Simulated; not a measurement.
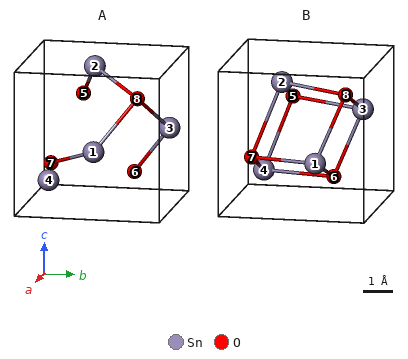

Two geometries of a crystal of SnO (built on the FeSi-198 type type), drawn at one scale. One is the start of a relaxation, the other its converged end. A ball-and-stick model of the cell of the calculation, seen slightly off an axis.

Method: DFT, PBEsol, plane waves, PAW. Set-up: plane-wave cutoff 420 eV; k-point mesh 4 × 4 × 4; occupations fermi dirac; smearing width 0.03 eV; no spin polarisation; cell and atoms relaxed; force threshold 0.01 eV/Å; at most 120 steps.

### Which of the two is the end point?

Structure A is the relaxed one. After 10 accepted moves (13 points after the start) the energy has fallen by 5.458 eV per cell of the calculation. The largest force component goes from 0.37 to 0.00064 eV/Å. The pressure goes from −12.59 to −0.01 GPa. The line search rejected the trial step at point 9 of the run, counted from 0. At 2 points the geometry stayed and the basis and grid were re-selected for the new cell (energy shift of 6.4 meV per cell of the calculation at most each time). The largest moves relative to the cell, 0.88 Å, are those of Sn1, Sn2, Sn3 and Sn4. Sn1 goes along [1 −1 1]. By element the largest moves are Sn 0.88 Å, O 0.27 Å. The volume changes by −2.1 %, with a = b = c 5.219 → 5.182 Å (−0.7 %). Among the contacts that change: Sn1–O6 2.927 → 3.737 Å, Sn1–O5 2.672 → 2.040 Å, Sn1–O6 (another image) 2.717 → 2.427 Å. The space group stays P2_13 (No. 198).

Run time: the PBEsol relaxation behind this (8 atoms in its input) needed 30 s of wall time on 2 threads of AMD EPYC 7R13 (Zen 3), with a peak memory of 0.61 GiB. Command: `dft run input.yaml --threads 2 --pin off --max-ram 20275MiB --backend cpu --events-out ev --progress --plain --runs-dir out`. The host was shared, so the time is rough. The program was a development build.
